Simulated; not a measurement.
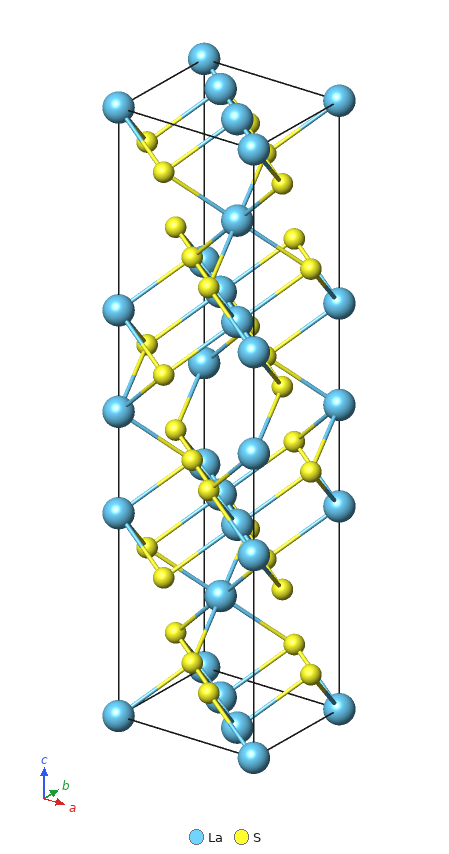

Structure drawing (ball-and-stick), viewed slightly off an axis. The conventional unit cell is outlined; an atom on or near a face, edge or corner is repeated at each equivalent position. Cell: a = 6.76 Å, b = 6.76 Å, c = 19.02 Å, α = 90.00°, β = 90.00°, γ = 120.00°.

About the cell: it is a generated cell, made by putting these elements into a known structure type (the compound may or may not exist in this form), and it is unrelaxed. It went into a calculation with the program.

> Give a description of the structure.

The stoichiometry is La2S3. Space group: R-3 (No. 148). Lattice: rhombohedral (trigonal R). With Z = 6, the cell contains 12 La, 18 S. La bonds to six S in an octahedral arrangement at about 2.8 Å. About every S there are four La at about 2.8 Å. The bonds build a three-dimensional framework.

Method: DFT, PAW plane waves, HSE06; a basis cut at 420 eV, k-points about 0.32 Å⁻¹ apart, Fermi-Dirac smearing of 0.019 eV, no spin polarisation.

> What is the electronic character?

A semiconductor at this level, with a gap of 2.48 eV on the k-mesh.

> What does a Bader analysis give?

La +1.81 to +1.88 e; S -1.23 e.

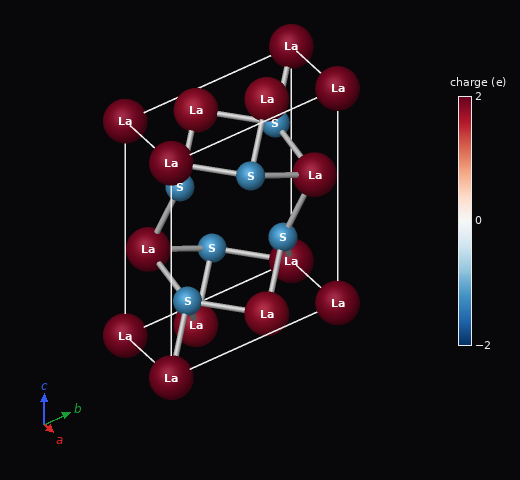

The atoms coloured by those charges. The run's cell of 10 atoms is drawn, so axes and origin can differ from the first picture.

> Is this the optimised geometry for these settings?

No. The largest force is 2.31 eV/Å, on La. The pressure is 16.5 GPa, so the cell would expand.

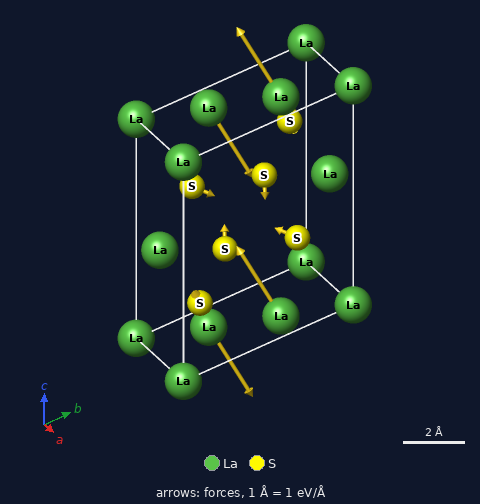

The forces as arrows. The run's cell of 10 atoms is drawn, so axes and origin can differ from the first picture.

Time and hardware: the run behind this (10 atoms in its input) took 5.9 min on 2 threads of Arm Neoverse V2, with a peak memory of 4.3 GiB. Command: `dft run input.yaml --threads 2 --pin off --max-ram 5120MiB --backend cpu --events-out ev --progress --plain --runs-dir out`. The host was shared with other jobs. The program was a development build.
